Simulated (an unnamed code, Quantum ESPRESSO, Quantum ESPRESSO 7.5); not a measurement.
# H-SiSi-F chair, 1 layer: capacitance across a vacuum gap

How does the Fermi level of H-SiSi-F chair, 1 layer move as charge is added against a counter-electrode?

Calculated with Quantum ESPRESSO 7.5; plane-wave DFT, PBE, GBRV ultrasoft pseudopotentials (geometry by the unnamed code with PAW datasets; geometry under PBE).

## (1) The structure

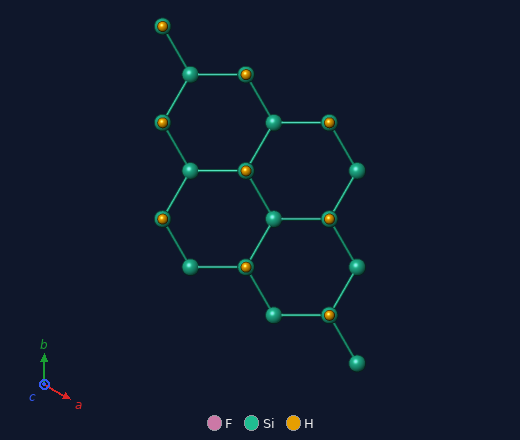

The starting structure, seen from above (fluorine pink, silicon teal, hydrogen orange). 3×3×1 cells are drawn. F lies hidden behind other atoms in this view.

The cell holds 4 atoms: 1 F, 2 Si and 1 H. Its edges and angles: a = 3.663 Å, b = 3.663 Å, c = 19.840 Å, α = 90.0°, β = 90.0°, γ = 120.0°. Vacuum lies along c.

This sheet is a model structure: its symmetry is held, and its stability is not tested here.

## (2) Relaxation with the unnamed code

A relaxation in the unnamed code fixes the structure of this slab for the runs on it.

File input.yaml:

```yaml
crystal:
  lattice:
    - [3.663, 0.0, 0.0]
    - [-1.8315, 3.1722510541, 0.0]
    - [0.0, 0.0, 19.84]
  atoms:
    - { symbol: F, position: [0.6666666667, 0.3333333333, 0.4032258065] }
    - { symbol: Si, position: [0.6666666667, 0.3333333333, 0.4879032258] }
    - { symbol: Si, position: [0.3333333333, 0.6666666667, 0.5252016129] }
    - { symbol: H, position: [0.3333333333, 0.6666666667, 0.5967741935] }
kpoints:
  mp_grid: { grid: [12, 12, 1] }
hamiltonian:
  xc: pbe
scf:
  occupations: { method: fermi_dirac, width: 0.05 }
  convergence: { dr2_threshold: 1.0e-08 }
efield:
  axis: 3
  dipole_correction: true
  ramp_position: 0.97
  ramp_width: 0.04
relax:
  f_tol: 0.01
  cell: { fix: [c, alpha, beta] }
output:
  write_potential: true
  write_density: true
  volumetric_format: npy
```

Command:

```sh
$ dft run input.yaml --threads 4 --pin off --max-ram 8192MiB --backend cpu --events-out ev --progress --plain --runs-dir out
```

Numbers of over 12 decimals in the logs are rounded to 6 here.

Output:

```text
Warning: relax.cell: scf.convergence.dr2_threshold = 1e-8 eV is looser than the 4e-10 eV advised for a relaxation that steers and ends on the stress (1e-10 eV for each atom of the cell: 4). What an SCF threshold leaves in a stress goes as its square root, and in the free energy as the threshold itself, and one threshold admits the most on a small cell: [figures from the program's tests cut] Set scf.convergence.dr2_threshold to 4e-10 eV or tighter. The threshold is an SCF's pass mark: one that does not reach it within its budget of iterations ends unconverged, or closes short of it on a stop that the run arms, and scf.convergence.dr2_threshold's page says what that costs each kind of run
Engine: dft, aarch64-unknown-linux-gnu
Pseudopotentials: kind: paw
Pseudopotential: F, paw, valence charge 7, recommended cutoff 420 eV (normal), F.paw
Pseudopotential: Si, paw, valence charge 4, recommended cutoff 420 eV (normal), Si.paw
Pseudopotential: H, paw, valence charge 1, recommended cutoff 420 eV (normal), H.paw
Functional definition: PBE
  parameter kappa = 0.804
  parameter beta = 0.066725
  exchange = pbe_x(kappa = kappa, mu = beta*pi^2/3)
  correlation = pbe_c(beta = beta)
Crystal: 4 atoms, lattice volume = 230.540 Å³
Basis set: ecut = 420 eV, 4459 PW (Γ), exchange–correlation on 50×50×270 points (8 copies of the dense FFT grid, shifted against one another)
Bands: 12, of which v1, the nominal top of the filled ones, is band 8 counted from 1 (7 counted from 0)
Symmetry: 6 space group operations
Space group: P3m1 (ITA 156), of the structure as read, at distance tolerance 6.1e-5 Å
k-points: 19 of 144 (time reversal used)
Non-local potential: F, projectors of the file, l = 0: 2, l = 1: 2, l = 2: 1
Non-local potential: Si, projectors of the file, l = 0: 2, l = 1: 2, l = 2: 2
Non-local potential: H, projectors of the file, l = 0: 2, l = 1: 1
PAW form: soft (Blöchl's): semilocal exchange-correlation on the pseudo side does not see the compensation charge
PAW one-centre angular grid: F, 110 points (default); XC on 64 Gauss nodes
PAW one-centre angular grid: Si, 110 points (default); XC on 64 Gauss nodes
PAW one-centre angular grid: H, 110 points (default); XC on 64 Gauss nodes
Initial density: superposition of atomic densities (neutral atoms: chi_scale 0, normalization atom), corrected by the library's trained network
Initial wavefunctions: pseudopotential atomic-orbital guess
Functional: x = pbe(κ = 0.804, μ = 0.219515), c = pbe(β = 0.066725)
SCF iter   1: F=—  HF=-2096.037902 eV  |F-HF|=—  |Δ(HF+E_count)|=         —  Δρ=2.02e-3  dr2=2.76e-2  ethr=1.77e-3  p=0.187 e·Å  D=1.47e-1 V/Å  ΔV_dip=-2.91 eV  dr2_dipole=2.38e-3  V_vac-E_F(+/−)=3.31/6.22 eV  ⟨swp⟩=9.1  Hψ=2074  notcnv=0
efield: sawtooth ramp at fractional position 0.9700 (set: `efield.ramp_position`, or a place that a band, a saddle search or an elastic batch's reference lends), width 0.0400; the density the first Hamiltonian is built on has a dipole p = 0.187 e·Å; the dipole correction subtracts the counter field D = 1.47e-1 V/Å, which shifts the + side's vacuum level by -2.91 eV against the − side's; the planar-averaged density in the ramp window peaks in size at 8.9e-6 e/Å³
preconditioner: auto → none  [insulator: Δε(μ)=1.538 eV  Ē_g=9.292 eV  σ=0.050 eV  W_gap=1.00  n_scr=10 (ndim 8)  ℏωp=9.2 eV  f_vac=0.692  D(μ)=0.00/eV (n_scr^D=0)  ε∞_Penn≈2.0]
SCF iter   2: F=—  HF=-2096.041350 eV  |F-HF|=—  |Δ(HF+E_count)|=   3.45e-3  Δρ=1.97e-3  dr2=3.56e-2  ethr=1.73e-4  p=0.148 e·Å  D=1.16e-1 V/Å  ΔV_dip=-2.30 eV  dr2_dipole=7.40e-3  V_vac-E_F(+/−)=3.73/6.04 eV  ⟨swp⟩=3.9  Hψ=600  notcnv=0
SCF iter   3: F=—  HF=-2096.033733 eV  |F-HF|=—  |Δ(HF+E_count)|=   7.62e-3  Δρ=8.28e-4  dr2=2.10e-3  ethr=1.73e-4  p=0.181 e·Å  D=1.42e-1 V/Å  ΔV_dip=-2.82 eV  dr2_dipole=1.53e-4  V_vac-E_F(+/−)=3.49/6.31 eV  ⟨swp⟩=3.2  Hψ=419  notcnv=0
SCF iter   4: F=—  HF=-2096.033934 eV  |F-HF|=—  |Δ(HF+E_count)|=   2.01e-4  Δρ=3.58e-4  dr2=2.69e-4  ethr=1.31e-5  p=0.179 e·Å  D=1.41e-1 V/Å  ΔV_dip=-2.79 eV  dr2_dipole=2.70e-7  V_vac-E_F(+/−)=3.54/6.33 eV  ⟨swp⟩=2.3  Hψ=499  notcnv=0
SCF iter   5: F=—  HF=-2096.034074 eV  |F-HF|=—  |Δ(HF+E_count)|=   1.40e-4  Δρ=6.17e-5  dr2=7.62e-6  ethr=1.68e-6  p=0.180 e·Å  D=1.41e-1 V/Å  ΔV_dip=-2.80 eV  dr2_dipole=6.48e-8  V_vac-E_F(+/−)=3.56/6.36 eV  ⟨swp⟩=2.1  Hψ=392  notcnv=0
SCF iter   6: F=—  HF=-2096.034253 eV  |F-HF|=—  |Δ(HF+E_count)|=   1.79e-4  Δρ=1.67e-5  dr2=4.54e-7  ethr=4.76e-8  p=0.181 e·Å  D=1.42e-1 V/Å  ΔV_dip=-2.81 eV  dr2_dipole=2.73e-9  V_vac-E_F(+/−)=3.56/6.37 eV  ⟨swp⟩=2.0  Hψ=405  notcnv=0
SCF iter   7: F=—  HF=-2096.034258 eV  |F-HF|=—  |Δ(HF+E_count)|=   5.42e-6  Δρ=3.77e-6  dr2=1.73e-8  ethr=2.83e-9  p=0.181 e·Å  D=1.42e-1 V/Å  ΔV_dip=-2.81 eV  dr2_dipole=6.09e-11  V_vac-E_F(+/−)=3.56/6.37 eV  ⟨swp⟩=2.1  Hψ=392  notcnv=0
SCF iter   8: F=-2096.034258 eV  HF=-2096.034258 eV  |F-HF|=3.86e-9  |Δ(HF+E_count)|=   4.35e-8  Δρ=6.96e-7  dr2=6.07e-10  ethr=6.25e-11  p=0.181 e·Å  D=1.42e-1 V/Å  ΔV_dip=-2.81 eV  dr2_dipole=6.97e-13  V_vac-E_F(+/−)=3.56/6.37 eV  ⟨swp⟩=9.9  Hψ=1516  notcnv=0
SCF 1 converged in 8 iterations: F = -2096.034258 eV  dr2 = 6.07e-10
  greatest PAW one-centre occupation: 0.932 electrons in one spin orbital (limit 2), on the F atom at site 0 (counted from 0), in its partial waves of l = 0
relax step   1: F+E_penalty+E_count = -2096.03425801 eV  Δ(F+E_penalty+E_count) = +0.000e0 eV  max|allowed force component| = 2.368e0 eV/Å  Δτ_max = 0.0000 Å  P = +2.389 GPa  Ω = 230.540 Å³  fix = [c, alpha, beta]  reactions: c +0.216 GPa  (8 SCF iters, accepted)
Crystal: 4 atoms, lattice volume = 249.844 Å³
Basis set: ecut = 420 eV, 4903 PW (Γ), exchange–correlation on 50×50×270 points (8 copies of the dense FFT grid, shifted against one another)
Initial density: handed on by an earlier stage of this run
Initial wavefunctions: those handed on with the density
iter 1 solved again at ethr=2.70e-4 eV; its pass at ethr=3.10e-3 eV (dr2=4.32e-2 eV) is discarded
SCF iter   1: F=—  HF=-2096.376343 eV  |F-HF|=—  |Δ(HF+E_count)|=         —  Δρ=4.06e-3  dr2=4.36e-2  ethr=2.70e-4  p=0.196 e·Å  D=1.42e-1 V/Å  ΔV_dip=-2.81 eV  dr2_dipole=1.17e-3  V_vac-E_F(+/−)=3.34/6.15 eV  ⟨swp⟩=1.6  Hψ=2170  notcnv=0
[...]
relax step   5: F+E_penalty+E_count = -2096.42575427 eV  Δ(F+E_penalty+E_count) = -3.412e-6 eV  max|allowed force component| = 9.367e-3 eV/Å  Δτ_max = 0.0015 Å  P = -0.027 GPa  Ω = 260.855 Å³  energy of the carried Pulay correction = -1.162e-2 eV  fix = [c, alpha, beta]  reactions: c -0.079 GPa  (6 SCF iters, accepted)
[...]
relax step   6: F+E_penalty+E_count = -2096.45693994 eV  Δ(F+E_penalty+E_count) = -3.119e-2 eV  max|allowed force component| = 1.448e-2 eV/Å  Δτ_max = 0.0000 Å  P = +0.157 GPa  Ω = 260.855 Å³  fix = [c, alpha, beta]  reactions: c -0.003 GPa  stress off target by 2.37e-1 GPa on what of the cell is left free  SCF on the basis re-selected at this cell (its energy is not comparable with the rows above)  (7 SCF iters)
[...]
relax step   7: F+E_penalty+E_count = -2096.45837319 eV  Δ(F+E_penalty+E_count) = -1.433e-3 eV  max|allowed force component| = 1.540e-2 eV/Å  Δτ_max = 0.0051 Å  P = +0.032 GPa  Ω = 263.792 Å³  energy of the carried Pulay correction = -1.159e-3 eV  fix = [c, alpha, beta]  reactions: c +0.014 GPa  (7 SCF iters, accepted)
[...]
relax step   8: F+E_penalty+E_count = -2096.45803464 eV  Δ(F+E_penalty+E_count) = +3.385e-4 eV  max|allowed force component| = 6.783e-2 eV/Å  Δτ_max = 0.0043 Å  P = +0.005 GPa  Ω = 264.520 Å³  energy of the carried Pulay correction = -1.463e-3 eV  fix = [c, alpha, beta]  (6 SCF iters, rejected (line search))
[...]
relax step   9: F+E_penalty+E_count = -2096.45829506 eV  Δ(F+E_penalty+E_count) = +7.813e-5 eV  max|allowed force component| = 6.284e-3 eV/Å  Δτ_max = 0.0008 Å  P = +0.014 GPa  Ω = 264.156 Å³  energy of the carried Pulay correction = -1.310e-3 eV  fix = [c, alpha, beta]  reactions: c +0.008 GPa  (6 SCF iters, accepted)
iter 1 solved again at ethr=1.16e-6 eV; its pass at ethr=3.10e-3 eV (dr2=1.86e-4 eV) is discarded
SCF iter   1: F=—  HF=-2096.459263 eV  |F-HF|=—  |Δ(HF+E_count)|=         —  Δρ=5.27e-5  dr2=8.48e-7  ethr=1.16e-6  p=0.140 e·Å  D=9.61e-2 V/Å  ΔV_dip=-1.91 eV  dr2_dipole=9.35e-11  V_vac-E_F(+/−)=4.05/5.96 eV  ⟨swp⟩=3.4  Hψ=2616  notcnv=0
efield: sawtooth ramp at fractional position 0.9700 (set: `efield.ramp_position`, or a place that a band, a saddle search or an elastic batch's reference lends), width 0.0400; the density the first Hamiltonian is built on has a dipole p = 0.140 e·Å; the dipole correction subtracts the counter field D = 9.61e-2 V/Å, which shifts the + side's vacuum level by -1.91 eV against the − side's; the planar-averaged density in the ramp window peaks in size at 2.5e-6 e/Å³
preconditioner: auto → none  [insulator: Δε(μ)=1.642 eV  Ē_g=9.264 eV  σ=0.050 eV  W_gap=1.00  n_scr=10 (ndim 8)  ℏωp=8.5 eV  f_vac=0.700  D(μ)=0.00/eV (n_scr^D=0)  ε∞_Penn≈1.9]
SCF iter   2: F=—  HF=-2096.459562 eV  |F-HF|=—  |Δ(HF+E_count)|=   2.99e-4  Δρ=2.41e-5  dr2=3.78e-7  ethr=5.30e-9  p=0.140 e·Å  D=9.61e-2 V/Å  ΔV_dip=-1.91 eV  dr2_dipole=7.99e-9  V_vac-E_F(+/−)=4.05/5.96 eV  ⟨swp⟩=2.9  Hψ=445  notcnv=0
SCF iter   3: F=—  HF=-2096.459646 eV  |F-HF|=—  |Δ(HF+E_count)|=   8.38e-5  Δρ=1.41e-5  dr2=2.07e-7  ethr=2.37e-9  p=0.140 e·Å  D=9.60e-2 V/Å  ΔV_dip=-1.91 eV  dr2_dipole=2.37e-8  V_vac-E_F(+/−)=4.05/5.96 eV  ⟨swp⟩=2.0  Hψ=379  notcnv=0
SCF iter   4: F=—  HF=-2096.459683 eV  |F-HF|=—  |Δ(HF+E_count)|=   3.70e-5  Δρ=3.49e-6  dr2=4.72e-8  ethr=1.29e-9  p=0.140 e·Å  D=9.61e-2 V/Å  ΔV_dip=-1.91 eV  dr2_dipole=7.52e-9  V_vac-E_F(+/−)=4.05/5.96 eV  ⟨swp⟩=2.1  Hψ=344  notcnv=0
SCF iter   5: F=-2096.459690 eV  HF=-2096.459688 eV  |F-HF|=1.45e-6  |Δ(HF+E_count)|=   5.31e-6  Δρ=1.18e-6  dr2=1.06e-9  ethr=6.25e-11  p=0.140 e·Å  D=9.61e-2 V/Å  ΔV_dip=-1.91 eV  dr2_dipole=4.95e-12  V_vac-E_F(+/−)=4.05/5.96 eV  ⟨swp⟩=9.6  Hψ=1799  notcnv=0
SCF 10 converged in 5 iterations: F = -2096.459690 eV  dr2 = 1.06e-9
relax step  10: F+E_penalty+E_count = -2096.45968972 eV  Δ(F+E_penalty+E_count) = -1.395e-3 eV  max|allowed force component| = 6.068e-3 eV/Å  Δτ_max = 0.0000 Å  P = +0.017 GPa  Ω = 264.156 Å³  fix = [c, alpha, beta]  reactions: c +0.006 GPa  stress off target by 2.24e-2 GPa on what of the cell is left free  SCF on the basis re-selected at this cell (its energy is not comparable with the rows above)  (5 SCF iters)
basis re-selected at this cell: Δ(F+E_penalty+E_count) = -1.395e-3 eV, ΔP = +0.003 GPa vs the last step (what re-selecting the basis moved, of the pressure what is left beyond the Pulay correction that the steps carried, after the strain that the cell walked since its last selection, with what the two solves' SCF thresholds leave and, on support functions, any second-order correction that the steps lacked; it is no m [...]
WARN: The output density's exchange-correlation potential varies sharply where the density is thin. Do not read a vacuum level from v_tot or v_xc, or from such a field of the output density. On a cell that repeats whose density bears no net charge and no dipole along the vacuum's axis use v_es (v_loc + v_h of the components); under efield.dipole_correction with no amplitude use v_es + v_field, which holds any externa [...]
SCF converged after 5 iterations
Free energy (F): -2096.459690 eV
Harris-Foulkes:  -2096.459688 eV  (|F-HF|=1.45e-6)
Internal energy: -2096.459690 eV  (E = F + TS)
E sigma→0 (E₀):  -2096.459690 eV
Fermi energy:    -2.820901 eV
Dipole field:    D = 0.096083 V/Å  (p = 0.140263 e·Å, saw-weighted, corrected)
Work function:   Φ+ = 4.0534 eV   Φ− = 5.9596 eV
Levels:          The Fermi level and band energies are counted from a zero that moves with the ramp; work functions are not
--- Per-component energies (eV) ---
  E_band       = -175.874937
  E_kinetic    = 300.712119
  E_local      = -4381.790814  (includes V_loc(G=0)·N_el)
  E_nonlocal   = 126.087763
  E_hartree    = 2028.054243
  E_xc         = -198.235827
  E_vxc        = -206.036254  (∫ρ·V_xc dr)
  E_paw        = -1226.603891  (= ΣΔE_a)
  E_vpaw       = -71.671362  (= ΣTr[D̂ρ^β])
  E_aug_tail   = 0.000845  (compensation charges beyond the density's cutoff)
  E_efield     = 0.006738  (sawtooth field / dipole correction)
  E_vefield    = 0.712979  (∫n·V_field dr)
  E_ewald      = 1255.309134
  E_smearing   = -0.000000  (= −TS)
  E_closure    = -0.000000  (closes the sum)
  Σ components = -2096.459690   (vs F -2096.459690, Δ=0.00e0)
--- Forces (eV/Å), atoms counted from 1 ---
  atom   1  F     -0.00000000    -0.00000000    -0.00158277
  atom   2  Si     0.00000000     0.00000000     0.00246666
  atom   3  Si     0.00000000    -0.00000000    -0.00604949
  atom   4  H      0.00000000    -0.00000000     0.00523812
  max |Σ_I F_I| component: 7.25e-5 eV/Å
--- Stress (GPa, compression-positive) ---
        0.022383       0.000000       0.000000
        0.000000       0.022383      -0.000000
        0.000000      -0.000000       0.005896
  P = ⅓ Tr σ = 0.0169 GPa (0.169 kbar)
--- Band table (eV; the first three rows and the last of 19) ---
  k-point 0: bands = [... 4 lower, -8.4491, -7.6331, -3.6634, -3.6634, -2.0217, 0.1251, 0.1900, 0.1900]
  k-point 1: bands = [... 4 lower, -8.4584, -7.6089, -4.2596, -3.7982, -1.6514, 0.0476, 0.4130, 0.4742]
  k-point 2: bands = [... 4 lower, -8.4839, -7.5781, -5.2462, -4.1036, -1.3284, -0.1065, 0.9740, 1.2155]
  k-point 18: bands = [... 4 lower, -8.6730, -8.6019, -6.4831, -6.3194, 0.0683, 1.2007, 1.7954, 2.9087]
--- Relaxed structure (8 steps of the walk, 7 accepted, 2 SCFs on fresh bases) ---
  F+E_penalty+E_count = -2096.45968972 eV   max|allowed force component| = 6.068e-3 eV/Å   (the final SCF, on the basis selected at the relaxed cell)
  cell:  # Å, volume = 264.1555 Å³
    - [3.920972, 0.0, 0]
    - [-1.960486, 3.395661, 0]
    - [0, 0, 19.84]
  atoms:
    - { symbol: F, position: [0.666667, 0.333333, 0.405226] }
    - { symbol: Si, position: [0.666667, 0.333333, 0.486980] }
    - { symbol: Si, position: [0.333333, 0.666667, 0.522550] }
    - { symbol: H, position: [0.333333, 0.666667, 0.598348] }
```

Elapsed: 15 s, on 4 threads of Arm Neoverse V2, shared host; peak memory 0.47 GiB.

Step by step:

| step | energy less that of the first step (eV) | largest force component (eV/Å) | pressure (GPa) | volume (Å³) |
| --- | --- | --- | --- | --- |
| 1 | 0.0000 | 2.3678 | 2.39 | 230.54 |
| 2 | -0.3289 | 1.2988 | 0.66 | 249.84 |
| 3 | -0.3907 | 0.2198 | 0.04 | 259.48 |
| 4 | -0.3915 | 0.0139 | -0.01 | 260.86 |
| 5 | -0.3915 | 0.0094 | -0.03 | 260.85 |
| 6* | -0.4227 | 0.0145 | 0.16 | 260.85 |
| 7 | -0.4241 | 0.0154 | 0.03 | 263.79 |
| 8 | -0.4238 | 0.0678 | 0.00 | 264.52 |
| 9 | -0.4240 | 0.0063 | 0.01 | 264.16 |
| 10* | -0.4254 | 0.0061 | 0.02 | 264.16 |

Relaxation steps marked * repeat the geometry before them on a plane-wave basis chosen anew for their cell, so energy and pressure can jump there. Relaxation step 8 was tried and not accepted.

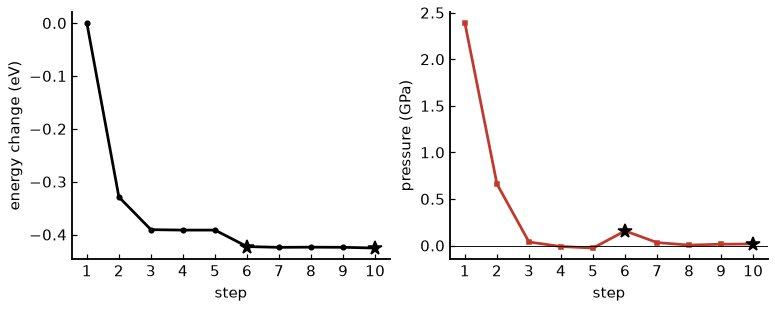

Energy and pressure along the relaxation. Stars mark steps on a basis chosen anew.

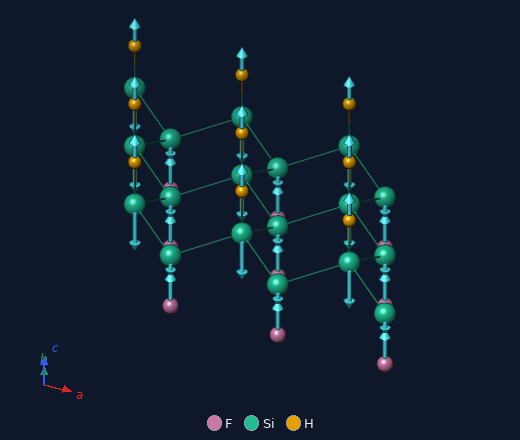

Displacements in the relaxation, exaggerated, measured against the changing cell; the longest in the cell stands for 0.05 Å. 3×3×1 cells are drawn.

| cell as run | before | after | change |
| --- | --- | --- | --- |
| a (Å) | 3.663 | 3.921 | +7.0 % |
| b (Å) | 3.663 | 3.921 | +7.0 % |

The atoms that moved most (Å, along periodic axes as changes of fractional coordinates times the final cell, across vacuum about the mean position):

| atom | dx | dy | dz | length |
| --- | --- | --- | --- | --- |
| Si3 | 0.000 | 0.000 | -0.053 | 0.053 |
| F1 | 0.000 | 0.000 | 0.040 | 0.040 |
| H4 | 0.000 | 0.000 | 0.031 | 0.031 |
| Si2 | 0.000 | 0.000 | -0.018 | 0.018 |

The relaxed structure:

```xyz
4
Lattice="3.9210 0.0000 0.0000 -1.9605 3.3957 0.0000 0.0000 0.0000 19.8400" Properties=species:S:1:pos:R:3
F     1.9605    1.1319    8.0397
Si    1.9605    1.1319    9.6617
Si    0.0000    2.2638   10.3674
H     0.0000    2.2638   11.8712
```

Numbers from this step:

```
free energy                                                      : -2096.4597 eV
Fermi energy                                                     : -2.821 eV
gap by band count                                                : 1.642 eV
symmetry operations                                              : 6
dipole along the normal                                          : 0.1403 e·Å
vacuum level at the upper face over a Fermi level inside the gap : 4.053 eV
vacuum level at the lower face over a Fermi level inside the gap : 5.960 eV
```

(Continued in part 2 of 4.)

[Logs are printed without paths, hosts, clocks, repeated set-up lines and the standing remarks that a program may print on its own settings, such as how far it seeks lower states.]

[Hosts, paths, dates, database ids (printed as entryN), source tags and the programs' standing remarks are cut or masked in the printed files.]

[Maps of the electrostatic potential energy from the unnamed code leave out the sawtooth potential of an applied field or a dipole correction, so their vacuum need not be flat; planar profiles and work functions include it.]
